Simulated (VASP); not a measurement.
**SiC: a failed or faulty run and its cure**

System: SiC (Pm-3m, 2 atoms in the cell).
Method of run A: DFT, plane waves, PAW, settings varied from a LDA run (VASP 6.6.1).

The structure was built on a prototype by a generator. The geometry comes from this level: r2SCAN. 

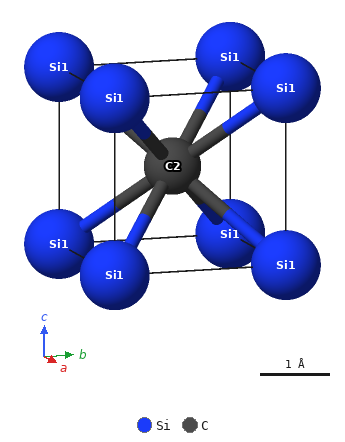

Figure 1. The structure (ball-and-stick view of the cell of the calculation, seen slightly off an axis; atoms are numbered from 1 in the order of the input).

**INCAR, run A**
```
ENCUT = 520.000000
SIGMA = 0.020000
EDIFF = 1.00e-07
GGA = CA
PREC = Accurate
IBRION = -1
ISIF = 2
ISMEAR = -1
NBANDS = 11
NSW = 0
LASPH = .TRUE.
LCHARG = .FALSE.
LWAVE = .FALSE.
LREAL = .FALSE.
NELM = 91
ICHARG = 11
```

**KPOINTS, run A**
```
KPOINTS created by Atomic Simulation Environment
0
Gamma
10 10 10
0 0 0
```

**POSCAR, run A**
```
Si C
 1.0000000000000000
     2.6201228653549338    0.0000000000000000   -0.0000000000000000
     0.0000000000000000    2.6201228653549338    0.0000000000000000
    -0.0000000000000000    0.0000000000000000    2.6201228653549338
 Si  C
   1   1
Cartesian
  0.0000000000000000 -0.0000000000000000 -0.0000000000000000
  1.3100614326774669  1.3100614326774669  1.3100614326774669
```

Command:
```bash
mpirun -np 1 vasp_std
```

Hardware: 1 CPU thread, shared host.

**OSZICAR and lines of OUTCAR (run A)**
```
[... from OUTCAR:]
                |
|     ERROR: charge density could not be read from file CHGCAR for            |
|     ICHARG>10                                                               |
|                                                                             |
|       ---->  I REFUSE TO CONTINUE WITH THIS SICK JOB ... BYE!!! <----       |
|                                                                             |
 -----------------------------------------------------------------------------

1
```

Q: What went wrong, and how is the input to be mended?

A: Some settings of this run were drawn to be unusual or wrong (NELM = 91; ICHARG = 11). The program refused the input: “ERROR: charge density could not be read from file CHGCAR for ICHARG>10 ----> I REFUSE TO CONTINUE WITH THIS SICK JOB ... BYE!!! <----”

A run of the same system that converges differs from this input as follows (lines with − go, lines with + come):
```diff
+NELM = 120
-NELM = 91
-ICHARG = 11
```

**OSZICAR and lines of OUTCAR (run B)**
```
N       E                     dE             d eps       ncg     rms          rms(c)
DAV:   1     0.317675455349E+01    0.31768E+01   -0.38889E+03  1320   0.619E+02
DAV:   2    -0.125707413131E+02   -0.15747E+02   -0.14946E+02  1649   0.102E+02
DAV:   3    -0.130369170684E+02   -0.46618E+00   -0.45736E+00  1496   0.132E+01
DAV:   4    -0.130381005546E+02   -0.11835E-02   -0.11834E-02  1395   0.824E-01
DAV:   5    -0.130381032055E+02   -0.26510E-05   -0.26511E-05  1469   0.367E-02    0.546E+00
DAV:   6    -0.125029307698E+02    0.53517E+00   -0.24602E+00  1303   0.650E+00    0.243E+00
DAV:   7    -0.124966167003E+02    0.63141E-02   -0.64766E-02  1421   0.174E+00    0.124E+00
DAV:   8    -0.124912338845E+02    0.53828E-02   -0.80368E-03  1349   0.501E-01    0.142E-01
DAV:   9    -0.124910728137E+02    0.16107E-03   -0.60597E-04  1444   0.136E-01    0.539E-02
DAV:  10    -0.124911038061E+02   -0.30992E-04   -0.35763E-04  1406   0.844E-02    0.442E-02
DAV:  11    -0.124910544284E+02    0.49378E-04   -0.21175E-04  1351   0.631E-02    0.792E-03
DAV:  12    -0.124910532837E+02    0.11446E-05   -0.56023E-06  1412   0.169E-02    0.409E-03
DAV:  13    -0.124910530904E+02    0.19337E-06   -0.33314E-07  1328   0.333E-03    0.165E-03
DAV:  14    -0.124910530305E+02    0.59916E-07   -0.17284E-07   751   0.185E-03
   1 F= -.12491053E+02 E0= -.12489399E+02  d E =-.330766E-02
       N       E                     dE             ncg
DAV:   1     0.878383771549E+03   -0.20381E+04      162
DAV:   2     0.760906525655E+03   -0.11748E+03      198
DAV:   3     0.756685112324E+03   -0.42214E+01      194
DAV:   4     0.756674270754E+03   -0.10842E-01      172
DAV:   5     0.756674234449E+03   -0.36306E-04      180
DAV:   6     0.756674234273E+03   -0.17552E-06      164
DAV:   7     0.756674234272E+03   -0.13840E-08      154
[... from OUTCAR:]
   NELECT =       8.0000    total number of electrons
 E-fermi :  11.4413
  free  energy   TOTEN  =       -12.4910530305 eV
  energy  without entropy=      -12.4877453668  energy(sigma->0) =      -12.48939920
```

**The two runs side by side**

| quantity | run A | run B |
| --- | --- | --- |
| outcome | refused | converged |
| free energy per atom (eV) | – | −6.2455 |
| gap on the mesh (eV) | – | 0.00 |
| pressure (GPa) | – | −2.54 |
| volume per atom (Å³) | – | 8.99 |
| largest force (eV/Å) | – | 0.000 |
| SCF iterations | – | 14 |
| irreducible k-points | – | 56 |
